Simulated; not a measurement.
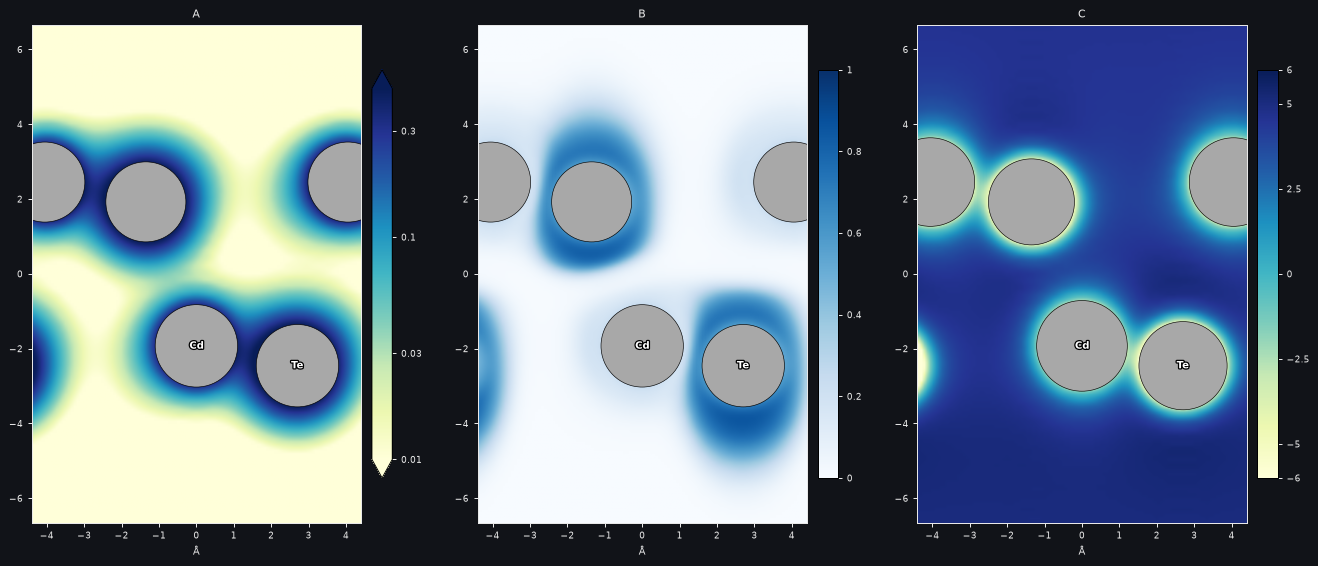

CdTe (slab): 3 fields on the (110) plane of the calculation cell, a cut from vacuum to vacuum, with unlabelled colour scales. Grey discs cover the atomic cores.

A point of a scan over the structure, not its minimum; PAW files of the earlier set (soft_1).

All numbers below come from an electronic-structure code, DFT PBE+D3(BJ), scalar-relativistic, plane waves, PAW.

```
CELL_PARAMETERS angstrom
4.67955 0.00000 0.00000
-2.33977 4.05261 0.00000
0.00000 0.00000 18.55991
ATOMIC_POSITIONS crystal
Cd 0.33333 0.66667 0.27101
Te 0.66667 0.33333 0.24246
Cd 0.88889 0.22222 0.50700
Te 0.22222 0.88889 0.47845
```

> The panels show electron localisation function, electrostatic potential energy of an electron and valence pseudo-density in some order. Assign them.

Panel A: valence pseudo-density. Panel B: electron localisation function. Panel C: electrostatic potential energy of an electron (low next to the atoms, rising into the space between them). From the grid: Cd–Te (2.75 Å): ρ at the midpoint is about 0.38 e/Å³; the ELF is about 0.50 at the midpoint.

Timing: a run of the PBE+D3(BJ) single point behind this (4 atoms in its input) needed 43 s (wall time) on one thread of Arm Neoverse V1, with a peak memory of 0.55 GiB. The host was shared, so the time is rough. The program was a development build.
